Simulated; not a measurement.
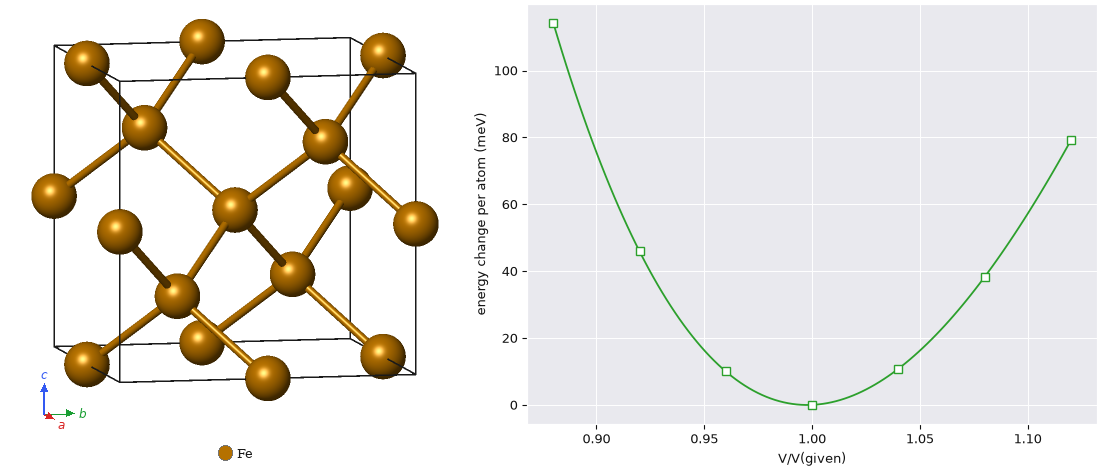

The picture above shows the energy change per atom against V/V(given) for Fe, space group Fd-3m (No. 227). The conventional cell is drawn beside the plot.

The given structure:
```
Fe
1.0
     0.00000    2.47172    2.47172
     2.47172    0.00000    2.47172
     2.47172    2.47172    0.00000
Fe
2
Direct
  0.12500 0.12500 0.12500
  0.87500 0.87500 0.87500
```

Calculation: plane-wave DFT, scalar-relativistic PAW made under PBE with cores redone for the functional, no dispersion; the given relaxed cell is scaled uniformly, energy at zero smearing counts from the unscaled cell, pressure at the given Fermi-Dirac smearing is positive in compression. Level: BLYP, no spin polarisation.

wave cutoff 420 eV; smearing width 0.1 eV; k mesh 12×12×12.

V(given) is 15.10 Å³/atom.

> Give the fitted equation-of-state parameters.

A third-order Birch–Murnaghan fit gives V0 = 15.07 Å³/atom, B0 = 139 GPa and B′ = 4.5.

Limits of the calculation: held non-magnetic: a magnetic state may lie lower.

Timing: 7 timed runs behind this (BLYP equation of state; inputs of 2 atoms) took 1.5 to 2.5 s of wall time each (median 2 s), on 2 threads of Intel Xeon Platinum 8259CL (Skylake/Cascade Lake). The hosts were shared with other jobs. The program was a development build.
